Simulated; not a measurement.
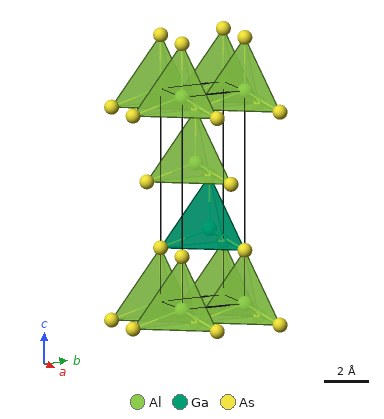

The figure gives a polyhedral picture of the atoms, viewed slightly off an axis. The conventional unit cell is drawn as a box. Some neighbours outside the box are added.

Al2GaAs3, space group P3m1 (No. 156), a = 4.014 Å, b = 4.014 Å, c = 9.820 Å, α = 90.00°, β = 90.00°, γ = 120.00°. The structure comes from a structure type filled with these elements by a generator (whether the compound takes this form wasn't checked). Earlier steps of the study, as a rule a relaxation of our own, may have changed the cell and positions, so they can lie some per cent off the listed ones. An electronic-structure calculation with the program was run on it.

This one geometry was computed with an electronic-structure code (DFT, plane waves, PAW) at five levels of theory: HSE06, r2SCAN, PBE with spin-orbit coupling, PBE and PBE0. It was relaxed beforehand with r2SCAN.

**Which level gives the highest pressure at this volume, and what does that say about its equilibrium volume?**

Highest: PBE with spin-orbit coupling (2.2 GPa) and PBE (2.2 GPa), which points to the largest equilibrium volume. Lowest, with the smallest volume: HSE06 (0.3 GPa), r2SCAN (0.0 GPa) and PBE0 (0.2 GPa). Levels within 0.5 GPa of each other can't be told apart.

**How does the band gap change with the level of theory?**

PBE with spin-orbit coupling: a gap of 1.03 eV, direct; PBE: a gap of 1.13 eV, direct; r2SCAN: a gap of 1.60 eV, direct; HSE06: a gap of 1.98 eV, direct; PBE0: a gap of 2.60 eV, direct.

**Collect the results in a table.**

| level | cutoff (eV) | k-mesh of the run's cell | gap (eV) | pressure (GPa) |
| --- | --- | --- | --- | --- |
| HSE06 | 420 | 6×6×2 | 1.98 | 0.3 |
| r2SCAN | 500 | 12×12×4 | 1.60 | 0.0 |
| PBE with spin-orbit coupling | 420 | 12×12×4 | 1.03 | 2.2 |
| PBE | 420 | 12×12×4 | 1.13 | 2.2 |
| PBE0 | 420 | 6×6×2 | 2.60 | 0.2 |

Gaps are taken on the k-mesh, the band path or extra points of each run.

Run times: 5 timed runs behind this (inputs of 6 atoms) needed 6.4 to 61 s of wall time each (median 28 s), on 4 threads of Intel Xeon 6975P-C (Granite Rapids). For example: PBE band structure, 6.4 s; r2SCAN single point, 9.3 s; HSE06 single point, 57 s; PBE0 single point, 61 s. Launch command: `dft run input.yaml --threads 4 --pin off --max-ram 6451MiB --backend cpu --events-out ev --progress --plain --runs-dir out`. The times give a sense of scale, and aren't a controlled comparison. The hosts were shared, and the program was a development build.
